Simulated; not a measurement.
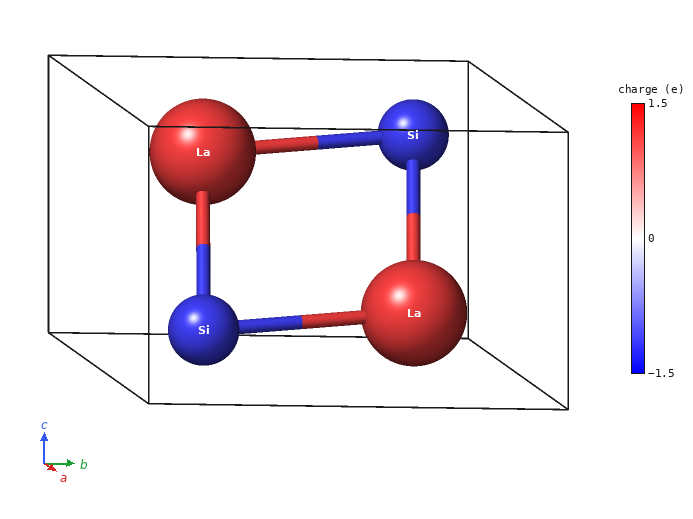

The figure gives a ball-and-stick picture of the atoms, viewed slightly off an axis. The edges of the simulation cell are marked. The atoms of this LaSi cell are coloured by their Bader charge.

All computed values are from the program, DFT, PAW plane waves, PBEsol. Settings: a kinetic-energy cutoff of 420 eV, a 6×6×6 grid in reciprocal space, cold smearing of 0.063 eV, no spin polarisation.

Question: Which way does the charge move?

Answer: Most positive: La; most negative: Si. Charges: about La +1.1 e; Si -1.1 e.

Note that this is a generated cell, made by putting these elements into a known structure type (the compound may or may not exist in this form), and that it hasn't been relaxed. The program was used for an electronic-structure calculation on it.

Timing: the run behind this (4 atoms in its input) needed 32 s of wall time on one thread (processor not recorded). The program was a development build.
